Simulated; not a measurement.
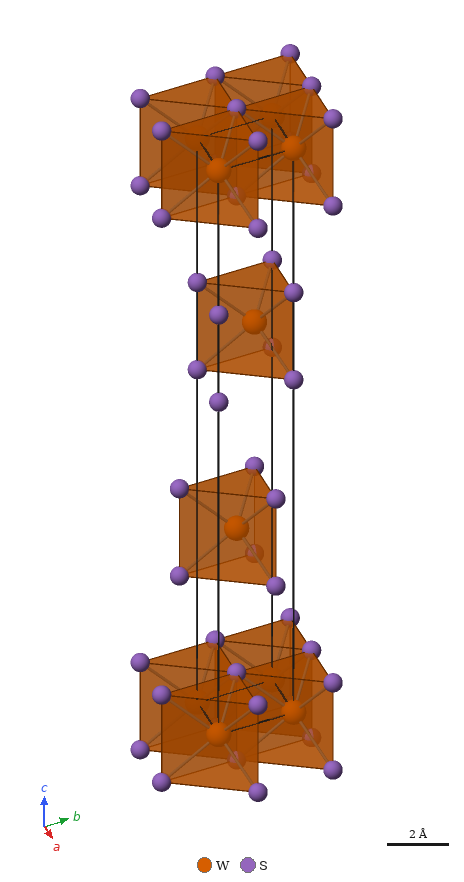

We look at a polyhedral model of the crystal slightly off an axis. The frame is the conventional unit cell; atoms at its boundary are shown with their periodic copies. Some atoms of the next cells are drawn as well.

WS2, space group R3m (No. 160), a = 3.327 Å, b = 3.327 Å, c = 19.627 Å, α = 90.00°, β = 90.00°, γ = 120.00°. Provenance: a structure type filled with these elements by a generator (whether the compound takes this form wasn't checked). The cell was then strained or its atoms displaced on purpose. A calculation with the program used it as input.

This one geometry was computed with an electronic-structure code (DFT, plane waves, PAW) at three levels of theory: r2SCAN, HSE06 and PBE.

### Which level gives the highest pressure at this volume, and what does that say about its equilibrium volume?

Highest: PBE (-5.7 GPa), which points to the largest equilibrium volume. Lowest, with the smallest volume: HSE06 (-9.7 GPa). Levels within 0.5 GPa of each other can't be told apart.

### How does the band gap change with the level of theory?

PBE: a gap of 0.43 eV, indirect; r2SCAN: a gap of 0.48 eV, indirect; HSE06: a gap of 0.80 eV, indirect.

### Collect the results in a table.

| level | cutoff (eV) | k-mesh of the run's cell | gap (eV) | pressure (GPa) |
| --- | --- | --- | --- | --- |
| r2SCAN | 500 | 10×10×10 | 0.48 | -7.8 |
| HSE06 | 420 | 6×6×6 | 0.80 | -9.7 |
| PBE | 420 | 10×10×10 | 0.43 | -5.7 |

Gaps are taken on the k-mesh, the band path or extra points of each run.

Wall-clock times with 3 atoms in the input: PBE single point, 3.1 s; r2SCAN single point, 7.8 s; HSE06 single point, 69 s. They ran on 4 threads (processor not recorded). This isn't a like-for-like benchmark. The program was a development build.
